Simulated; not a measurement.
```xyz
5
Lattice="5.2912 0.0000 0.0000 0.0000 5.2912 0.0000 0.0000 0.0000 2.7907" Properties=species:S:1:pos:R:3 pbc="T T T"
Si    1.4478    3.8434    1.3953
Si    3.8434    1.4478    1.3953
Si    1.4478    1.4478    1.3953
Si    3.8434    3.8434    1.3953
Ru    0.0000    0.0000    0.0000
```

Space group P4/mmm; a generated structure, not necessarily the stable one; computed pressure about −4 GPa in this cell; computed without spin polarisation.

These are results of DFT PBEsol, scalar-relativistic, plane waves, PAW, not measurements.

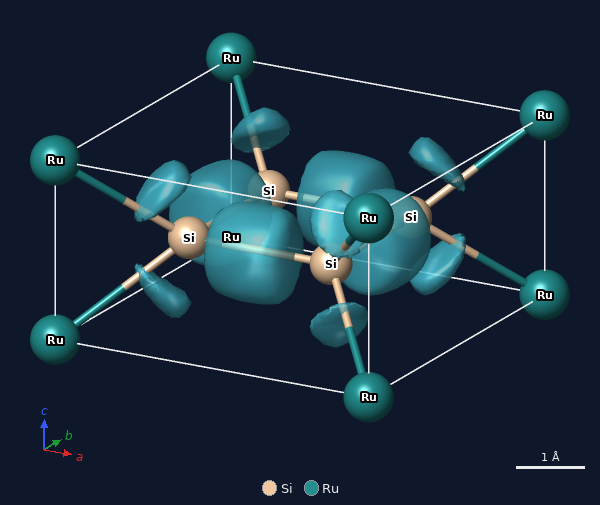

Si4Ru. Isosurface of the ELF at 0.7 (cyan), seen at an oblique angle. Only the valence region is drawn (cores and ρ < 0.01 e/Å³ removed). Sticks mark near contacts.

In a PAW calculation such maps are meaningful between the atoms, not at the nuclei.

Where are the electrons localised?

Answer. At this value the surface marks out four regions between bonded Si–Si atoms and eight regions wrapped around Si (the valence shell of each), counted in one cell of 5 atoms. Regions shared between cells count once.

Values along some short contacts:
Si–Si (2.40 Å): the ELF peaks at about 0.95 between the atoms. Si–Ru (2.48 Å): the ELF peaks at about 0.75 in the valence shell of Si, 0.9 Å from its nucleus, and is about 0.40 at the midpoint.

Metal or insulator at this level of theory?

Answer. It is metallic or semimetallic at this level of theory: no gap opens.

What Bader charges does the calculation give?

Answer. Electrons move from Si towards Ru. Bader charges: Si +0.25 and Ru −0.99 e.

The PBEsol single point behind this (5 atoms in its input) took 2.2 min of wall time on one thread of Intel Xeon at 2.5 GHz (Skylake/Cascade Lake), with a peak memory of 0.48 GiB. Launch command: `dft run input.yaml --threads 1 --pin off --max-ram 2560MiB --backend cpu --events-out ev --progress --plain --runs-dir out`. The host was shared with other jobs. The program was a development build.
